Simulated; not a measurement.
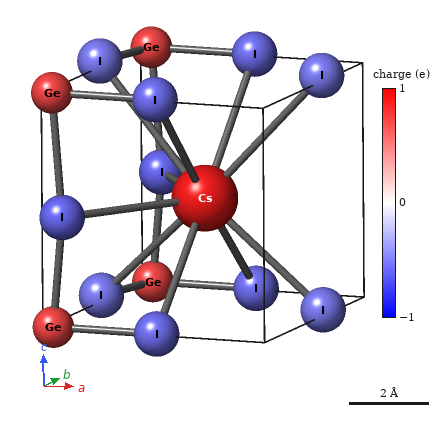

Structure drawing (ball-and-stick), viewed slightly off an axis. The simulation cell is drawn as a box. The atoms of this CsGeI₃ cell are coloured by their Bader charge.

Calculation details: DFT, PAW plane waves, r2SCAN; a plane-wave cutoff of 500 eV, 3×3×3 k-mesh, Fermi-Dirac smearing of 0.1 eV, no spin polarisation.

What do the colours say about charge transfer?

Most positive: Cs; most negative: I. Charges: about Cs +0.9 e; Ge +0.7 e; I -0.6 to -0.5 e.

The picture shows a generated cell, made by putting these elements into a known structure type (the compound may or may not exist in this form), with the atoms shaken; the geometry isn't optimised. The program was used for an electronic-structure calculation on it.

At this level of theory the cell isn't at rest (force components up to 2.0 eV/Å), so its distances can differ from those at equilibrium, the more so the softer the solid.

Time and hardware: the run behind this (5 atoms in its input) took 95 s on one thread (processor not recorded). The program was a development build.
